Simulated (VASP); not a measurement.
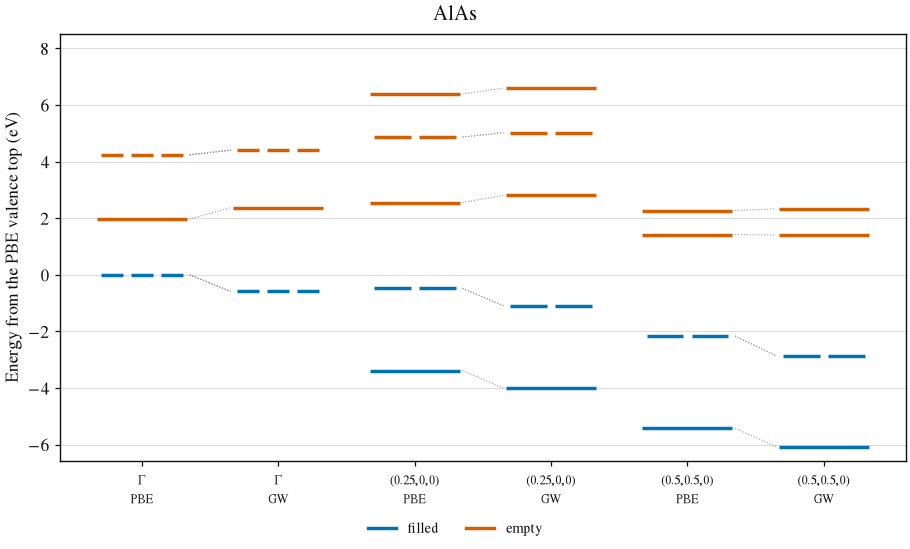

Kohn-Sham (PBE) and quasiparticle levels side by side at points of the k mesh; filled and empty levels have different colours.

The VASP input:

INCAR:
```
ENCUT = 400.000000
ENCUTGW = 120.000000
SIGMA = 0.010000
EDIFF = 1.00e-07
ALGO = EVGW0
GGA = PE
PREC = Accurate
PRECFOCK = Fast
ISMEAR = 0
ISTART = 1
NBANDS = 140
NELM = 120
NOMEGA = 64
NBANDSGW = 12
LASPH = .TRUE.
LCHARG = .FALSE.
LWAVE = .FALSE.
LREAL = .FALSE.
NELMGW = 1
ENCUTGWSOFT = 120
```

KPOINTS:
```
KPOINTS created by Atomic Simulation Environment
0
Gamma
4 4 4
0 0 0
```

POSCAR:
```
Al As
 1.0000000000000000
    -0.0000000000000000    2.8389246377092618    2.8389246377092618
     2.8389246377092618    0.0000000000000000    2.8389246377092618
     2.8389246377092618    2.8389246377092618    0.0000000000000000
 Al  As
   1   1
Cartesian
  0.0000000000000000  0.0000000000000000  0.0000000000000000
  1.4194623188546309  1.4194623188546309  1.4194623188546309
```

System: AlAs, space group F-43m (No. 216), 2 atoms in the cell, zincblende type.

Computed with VASP 6.6.1: G0W0 on PBE, plane waves, PAW, 4×4×4 k mesh, Gaussian smearing of 0.01 eV.

Q: What are the Kohn-Sham and quasiparticle gaps on the mesh?

A: The gap on the mesh goes from 1.43 eV in PBE to 1.99 eV, an opening of 0.57 eV before rounding.

Q: How is the correction shared between the two band edges?

A: The valence top moves by −0.59 eV and the conduction bottom by −0.02 eV.

These values hold for 136 empty bands and a screening cutoff of 120 eV on this mesh, not for the basis limit.
